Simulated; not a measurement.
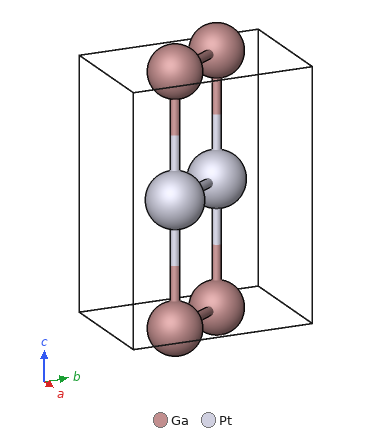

Ball-and-stick drawing of the structure, looking slightly off an axis. The edges of the conventional unit cell are marked. Cell: a = 4.59 Å, b = 4.59 Å, c = 4.90 Å, α = 90.00°, β = 90.00°, γ = 120.00°.

Origin of the cell: a random cell made by a generator, so it need not be a real form of the compound. Earlier steps of the study, as a rule a relaxation of our own, may have changed the cell and positions, so they can lie some per cent off the listed ones. It was run through an electronic-structure code as a DFT input.

Question: State composition, symmetry and coordination.

Answer: Chemical formula GaPt. The lattice is primitive hexagonal and the space group P6/mmm (No. 191). The cell holds 4 atoms (2 Ga, 2 Pt), Z = 2. Ga is linked to three Ga and two Pt in a distorted trigonal bipyramidal arrangement (about 2.7 Å to Ga, 2.4 Å to Pt). Each Pt has three Pt and two Ga in a distorted trigonal bipyramidal arrangement (about 2.7 Å to Pt, 2.4 Å to Ga). The bonds build a three-dimensional framework.

Level of theory and settings: DFT PBE, scalar-relativistic, plane waves, PAW, plane-wave cutoff 420 eV, a 12×12×10 k-point grid, Gaussian smearing of 0.1 eV, no spin polarisation.

Question: Is it conducting or gapped at this level?

Answer: A metal: bands cross the Fermi level.

Question: What are the atomic charges by Bader's partition?

Answer: Ga +0.39 e; Pt -0.39 e.

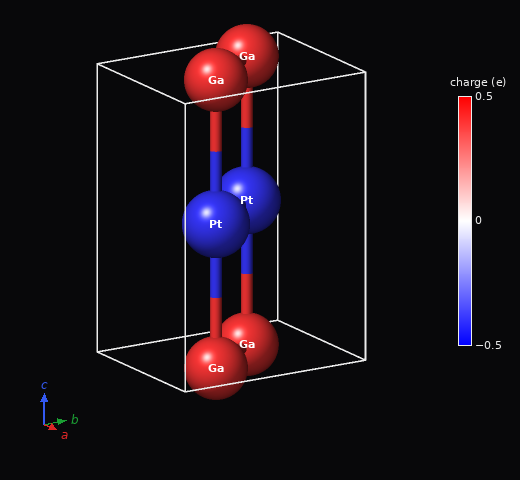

The atoms coloured by those charges. The run's cell of 4 atoms is drawn.

Question: Is this the optimised geometry for these settings?

Answer: Yes. All forces vanish to within 0.01 eV/Å. The pressure is 0.0 GPa, close to zero.

The PBE single point behind this (4 atoms in its input) took 2.6 min (wall time) on one thread of Intel Xeon at 2.5 GHz (Skylake/Cascade Lake), with a peak memory of 0.72 GiB. Command: `dft run input.yaml --threads 1 --pin off --max-ram 2560MiB --backend cpu --events-out ev --progress --plain --runs-dir out`. The host was shared, and the program was a development build.
